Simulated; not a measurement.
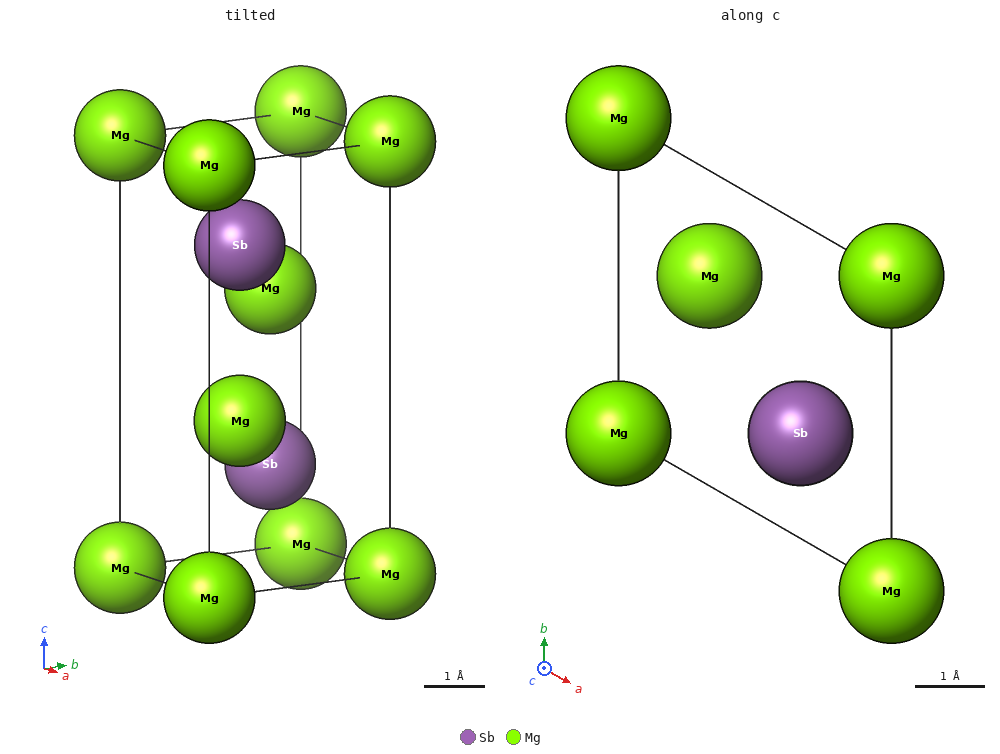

Spheres-only drawing of the structure, looking slightly off an axis and along the c axis. One conventional unit cell is framed, with atoms on its boundary repeated.

Mg₃Sb₂, space group P-3m1 (No. 164), a = 4.596 Å, b = 4.596 Å, c = 7.271 Å, α = 90.00°, β = 90.00°, γ = 120.00°. The initial geometry was a structure type known for this compound. Earlier steps of the study, as a rule a relaxation of our own, may have changed the cell and positions, so they can lie some per cent off the listed ones. It was run through an electronic-structure code as a DFT input.

This one geometry was computed with an electronic-structure code (DFT, plane waves, PAW) at five levels of theory: LDA, PBEsol, HSE06, PBE with spin-orbit coupling and r2SCAN.

### Which level gives the highest pressure at this volume, and what does that say about its equilibrium volume?

Highest: PBE with spin-orbit coupling (0.0 GPa), which points to the largest equilibrium volume. Lowest, with the smallest volume: LDA (-2.8 GPa). Levels within 0.5 GPa of each other can't be told apart.

### How does the band gap change with the level of theory?

PBE with spin-orbit coupling: a gap of 0.13 eV on the k-mesh; LDA: a gap of 0.19 eV on the k-mesh; PBEsol: a gap of 0.25 eV on the k-mesh; HSE06: a gap of 0.68 eV on the k-mesh; r2SCAN: a gap of 0.68 eV on the k-mesh.

### Collect the results in a table.

| level | cutoff (eV) | k-mesh of the run's cell | gap (eV) | pressure (GPa) |
| --- | --- | --- | --- | --- |
| LDA | 420 | 8×8×4 | 0.19 | -2.8 |
| PBEsol | 420 | 8×8×4 | 0.25 | -1.4 |
| HSE06 | 420 | 6×6×4 | 0.68 | -1.0 |
| PBE with spin-orbit coupling | 420 | 8×8×4 | 0.13 | 0.0 |
| r2SCAN | 500 | 8×8×4 | 0.68 | -0.9 |

Gaps are taken on the k-mesh, the band path or extra points of each run.

Wall-clock times with 5 atoms in the input: LDA single point, 2.3 s; PBEsol single point, 2.3 s; r2SCAN single point, 5.1 s; PBE single point with spin-orbit coupling, 18 s; HSE06 single point, 45 s. They ran on 4 threads of Arm Neoverse V2. Launch command: `dft run input.yaml --threads 4 --pin off --max-ram 7168MiB --backend cpu --events-out ev --progress --plain --runs-dir out`. This isn't a like-for-like benchmark. The hosts were shared, and the program was a development build.
